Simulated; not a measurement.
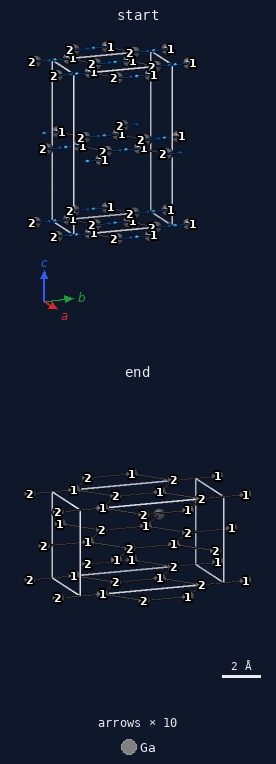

The structure of a crystal of Ga (built on the C_69 type) (coarse preliminary run) before (top) and after (bottom) a relaxation, at one scale. The blue arrows give the displacements (the part carried along by the change of the cell is left out), 10 times their true length.

The picture is a ball-and-stick view of the conventional cell (4 times the calculation's cell), seen slightly off an axis. Lengths and directions refer to the drawn axes.

Case: C type (Fmmm, No. 69).

These are results of DFT PBE, scalar-relativistic, plane waves, PAW, not measurements.

Input
```yaml
crystal:
  lattice:
    - [0.0, 2.8315578885, 4.4570079034]
    - [1.6347687292, 0.0, 4.4570079034]
    - [1.6347687292, 2.8315578885, 0.0]
  atoms:
    - { symbol: Ga, position: [0.16667, 0.83333, 0.16667] }
    - { symbol: Ga, position: [0.83333, 0.16667, 0.83333] }
basis:
  ecutwfc: 420
kpoints:
  mp_grid: { grid: [6, 6, 6] }
hamiltonian:
  xc: pbe
scf:
  occupations: { method: gaussian, width: 0.1 }
  lower_state_search: "off"
output:
  forces: true
  stress: true
  eigenvalues: true
relax:
  adjacent_minimum: "off"
  f_tol: 0.04
  max_steps: 70
  cell: { stress_tol: 0.4 }
```

Question: Summarise the run.

Answer: The energy falls by 7.804 eV per cell of the calculation in 21 accepted moves (23 points after the start). Largest force component: 0.026 eV/Å at the start, 0.0035 eV/Å at the end. Pressure: 83.46 GPa at the start and 0.03 GPa at the end. At 2 points the geometry stayed and the basis and grid were re-selected for the new cell (energy shift of 0.312 eV per cell of the calculation at most each time). The largest moves relative to the cell, 0.10 Å, are those of Ga1 and Ga2. Ga2 goes along +b. Cell: a 3.270 → 4.255 Å (+30.1 %), b 5.663 → 8.239 Å (+45.5 %), c 8.914 → 4.770 Å (−46.5 %). Volume +1.3 %. Some distances before and after: Ga1–Ga2 1.888 → 2.649 Å, Ga1–Ga2 (another image) 1.888 → 2.541 Å. Among the angles between lasting bonds that change: Ga2–Ga1–Ga2 120.0° → 106.9°, Ga2–Ga1–Ga2 120.0° → 126.6°. The space group stays Fmmm (No. 69). The run took roughly 40 core-seconds on a shared host.
